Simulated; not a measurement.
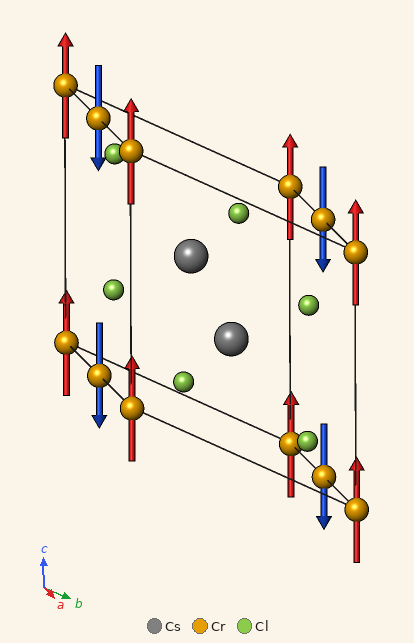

An orthographic spheres-only view of the structure, slightly off an axis. The cell (the run's own, in a reduced setting) is drawn as a box. Arrows are the site magnetic moments above 0.25 μB (those induced on non-metal atoms are left out); longer means larger, and red and blue are up and down (without spin-orbit coupling the axis itself is arbitrary).

This is the lowest state found for CsCrCl₃. Calculation details: unnamed code, DFT, PAW plane waves, PBE; E_cut = 420 eV, k-points about 0.35 Å⁻¹ apart, Fermi-Dirac smearing of 0.1 eV, collinear spins.

**What order do the moments form, and how large are they?**

Antiferromagnetic (within this cell). Site moments: 1 Cr +3.3 μB and 1 Cr −3.3 μB. The net spin moment of the whole cell is 0.0 μB.

The initial geometry was a known structure type with the cell strained and the atoms shaken on purpose. The picture shows the end point of a geometry optimisation with DFT, PAW plane waves, PBE.

Run time: the run behind this (10 atoms in its input) needed 5.2 min of wall time on 2 threads of Arm Neoverse V2, with a peak memory of 0.8 GiB. The host was shared with other jobs. The program was a development build.
